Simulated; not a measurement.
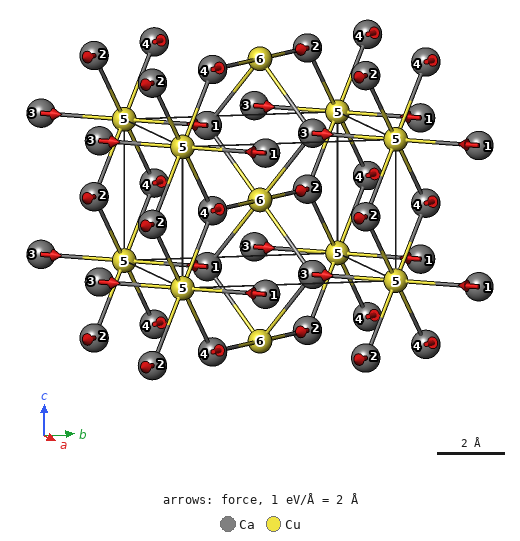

Starting geometry of solid Ca2Cu (built on the rutile_136 type) with the computed forces as red arrows. Style: ball-and-stick. Shown: the cell of the calculation, slightly off an axis.

Case: rutile type (P4_2/mnm, No. 136).

All numbers below come from DFT PBE, scalar-relativistic, plane waves, PAW. (plane-wave cutoff 420 eV; k-point mesh 6 × 6 × 10; occupations gaussian; smearing width 0.1 eV; no spin polarisation; cell and atoms relaxed; force threshold 0.01 eV/Å; at most 80 steps)

What follows when this structure is relaxed?

It isn't relaxed: the largest force vector, on Ca atoms, is 0.37 eV/Å. The atoms end up moving mostly along the starting forces (cosine between the two patterns 1.00). The largest moves relative to the cell, 0.093 Å, are those of Ca1, Ca2, Ca3 and Ca4. Ca1 goes along [−1 −1 0]. Cu stays in place. Cell: a = b 6.647 → 6.870 Å (+3.4 %), c 4.281 → 4.250 Å (−0.7 %). Volume +6.0 %. Among the contacts that change: Ca1–Cu6 2.812 → 2.903 Å. Among the angles between lasting bonds that change: Cu5–Ca2–Cu5 99.1° → 94.1°, Ca1–Cu6–Ca1 99.1° → 94.1°, Ca1–Cu6–Ca3 80.9° → 85.9°. The space group stays P4_2/mnm (No. 136). The energy falls by 0.123 eV per cell of the calculation in 3 accepted moves (4 points after the start). Largest force component: 0.26 eV/Å at the start, 0.00042 eV/Å at the end. The pressure goes from 1.90 to −0.02 GPa. At 1 point the geometry stayed and the basis and grid were re-selected for the new cell (energy shift of 0.9 meV per cell of the calculation at most each time).

Run time: the PBE cell relaxation behind this (6 atoms in its input) took 4 min of wall time on one thread of Intel Xeon Platinum 8259CL (Skylake/Cascade Lake), with a peak memory of 0.74 GiB. The command was `dft run input.yaml --threads 1 --pin off --max-ram 2560MiB --backend cpu --events-out ev --progress --plain --runs-dir out`. The host was shared, and the program was a development build.
